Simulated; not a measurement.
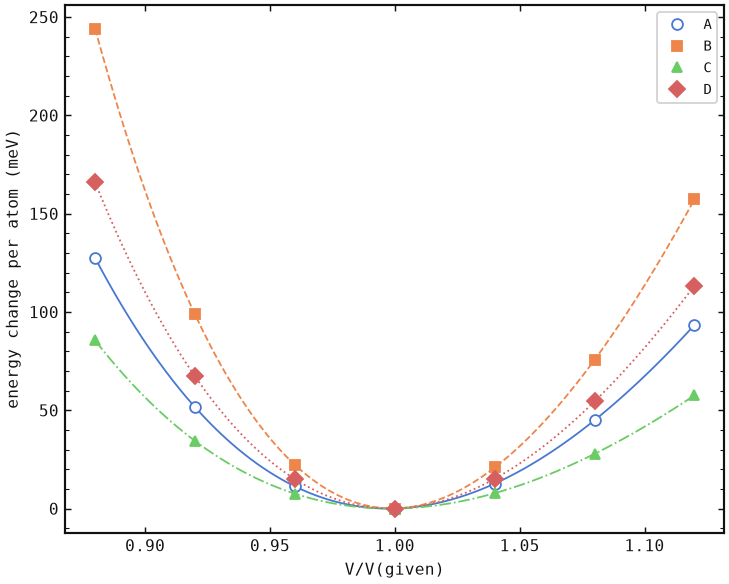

The figure shows the energy change per atom against V/V(given), with one curve for each element, for Mn, Ru, Te and V (all in space group P6_3/mmc (No. 194)). The labels are replaced by letters.

Calculation: plane-wave DFT, scalar-relativistic PAW made under PBE with cores redone for the functional, no dispersion; the given relaxed cell is scaled uniformly, energy at zero smearing counts from the unscaled cell, pressure at the given Fermi-Dirac smearing is positive in compression. Level: PBE, no spin polarisation.

| setting | value |
| --- | --- |
| wave cutoff | 420 eV |
| smearing width | 0.1 eV |

Question: Which letter stands for which compound?

Answer: A: V; B: Ru; C: Te; D: Mn.

Note: held non-magnetic: a magnetic state may lie lower (Mn).

Run times: 28 timed runs behind this (PBE equation of state; inputs of 2 atoms) took 3.2 to 21 s of wall time each (median 14 s), on one thread (processor not recorded). The program was a development build.
